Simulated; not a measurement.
System: Sr₃GeO.

Method: relaxed lattice of one prototype by several density functionals, zero stress, symmetry kept, spin-unpolarised plane waves.

| setting | value |
| --- | --- |
| prototype | antiperovskite |
| atoms in cell | 5 |
| periodic directions | 3 |

Describe the result: the volume per atom by functional. The cases: PBEsol; r2SCAN; PBE.

PBEsol gives 24.970 Å³, r2SCAN 25.683 Å³ and PBE 26.174 Å³.

```json
{"functional": "PBEsol", "volume per atom (Å³)": "24.970", "lattice constant a (Å)": "4.998"}
{"functional": "r2SCAN", "volume per atom (Å³)": "25.683", "lattice constant a (Å)": "5.045"}
{"functional": "PBE", "volume per atom (Å³)": "26.174", "lattice constant a (Å)": "5.077"}
```

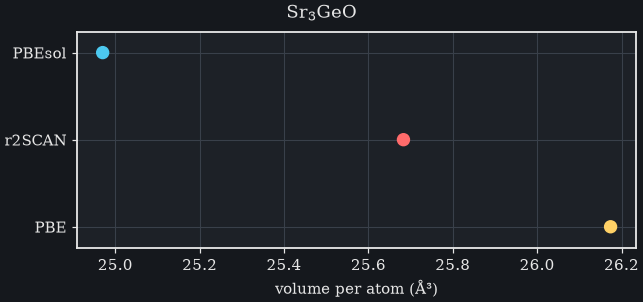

Timing: 3 timed runs behind this (inputs of 5 atoms) took 3.9 to 10 s of wall time each, on 2 threads of AMD EPYC 7R13 (Zen 3). The hosts were shared, so the times are rough. The program was a development build.
